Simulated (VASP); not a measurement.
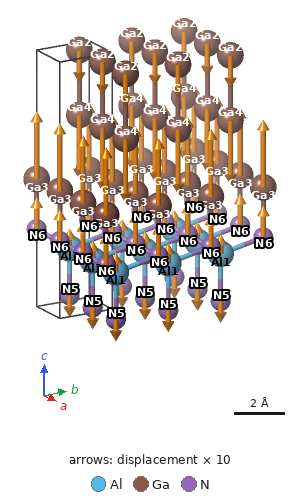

This is a relaxation of a crystal of AlGa$_{3}$N$_{2}$ (a generated structure, set up in P3m1). The starting structure is drawn; orange arrows show the displacements (the part carried along by the change of the cell is left out), 10 times their true length.

A ball-and-stick model of the cell of the calculation, repeated 3 × 3 × 1 with one cell outlined, seen slightly off an axis.

The run lets cell and atoms move.

Theory: Kohn-Sham DFT of a periodic cell, PBE, VASP PAW PBE potentials, recommended in VASP 6.6.1.

Input
```
SYSTEM = AlGa3N2
PREC = Accurate ; ENCUT = 520
EDIFF = 1E-6 ; ISMEAR = 0
SIGMA = 0.1 ; LREAL = .FALSE.
LASPH = .TRUE. ; NELM = 120
ALGO = Normal ; ISIF = 3
LWAVE = .FALSE. ; LCHARG = .FALSE.
GGA = PE ; IBRION = 2
NSW = 90 ; EDIFFG = -0.01
KPAR = 4
```

Run as
```bash
cat potpaw_PBE.64/Al/POTCAR potpaw_PBE.64/Ga_d/POTCAR potpaw_PBE.64/N/POTCAR > POTCAR
mpirun -np 4 vasp_std > vasp.out
```

### What did the optimiser do to the structure, and how much energy did it gain?

The energy falls by 0.406 eV per cell of the calculation in 39 geometry steps. The largest force component goes from 0.34 to 0.0093 eV/Å. Pressure: −0.36 GPa at the start and 0.06 GPa at the end. Ga3 moves most relative to the cell: 0.28 Å along +c. By element the largest moves are Ga 0.28 Å, N 0.13 Å, Al 0.08 Å. Cell: a = b 3.115 → 3.219 Å (+3.4 %), c 10.457 → 9.365 Å (−10.4 %). Volume −4.3 %. Among the contacts that change: Ga3–Ga4 3.102 → 2.535 Å, Ga2–Ga4 2.651 → 2.502 Å, Ga3–N6 2.042 → 1.974 Å, Al1–N6 1.890 → 1.944 Å. New near contacts form: Ga3–Ga4 (3.10 → 2.53 Å). The space group stays P3m1 (No. 156). It ran on 4 threads of Intel(R) Xeon(R) 6975P-C (Granite Rapids), on a shared host.

The PBE cell relaxation behind this (6 atoms in its input) needed 8.8 min (wall time) on 4 MPI ranks of Intel Xeon 6975P-C (Granite Rapids). The machine was shared with other jobs, which can slow a run.
